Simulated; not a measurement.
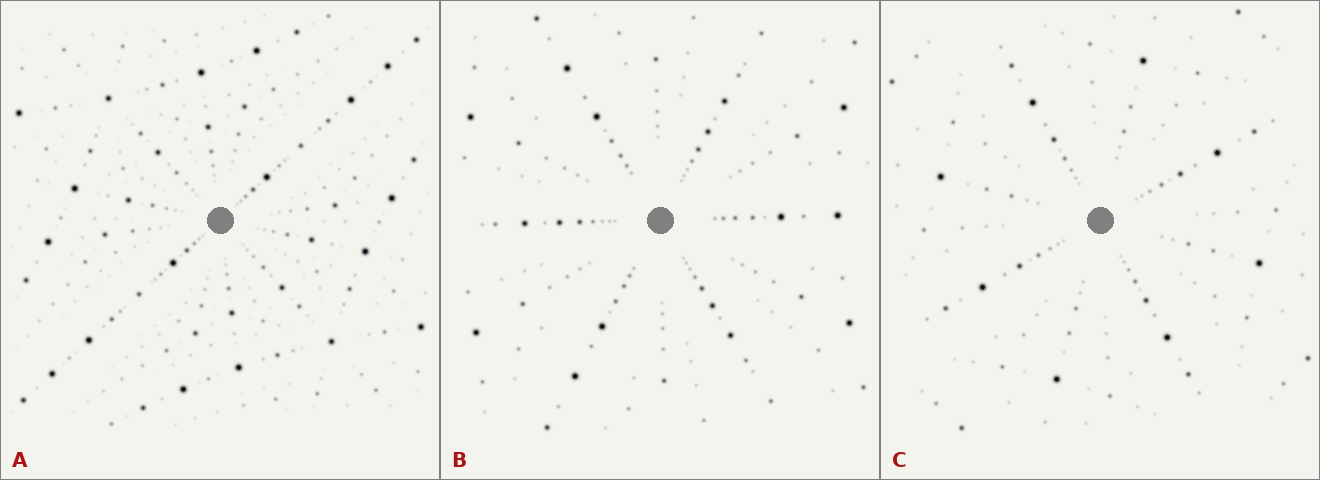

Simulated back-reflection Laue patterns (white X-rays, 0.45 to 2.2 Å, flat plate covering ±45° about the beam, kinematic intensities, seen from the source). Crystal: SiGe, space group F-43m (No. 216), a = 5.60 Å. Structure: the geometry relaxed with DFT PBE, scalar-relativistic, plane waves, PAW; the starting structure was generated, so it need not be a known form of this composition.

```
atom  site  symmetry       x       y       z
  Si    4b      -43m  0.5000  0.0000  0.0000
  Ge    4c      -43m  0.2500  0.7500  0.7500
```

> The directions [001], [110], [111] point towards the source, in some order. Which is which?

A: [110], symmetry 2mm (a twofold axis with two mirror lines). B: [111], symmetry 3m (a threefold axis with three mirror lines). C: [001], symmetry 4mm (a fourfold axis with mirror lines). The Laue class is m-3m.

A run of the PBE cell relaxation behind this (6 atoms in its input) took 2.4 min of wall time on one thread of Arm Neoverse V1, with a peak memory of 0.5 GiB. The host was shared with other jobs. The program was a development build.
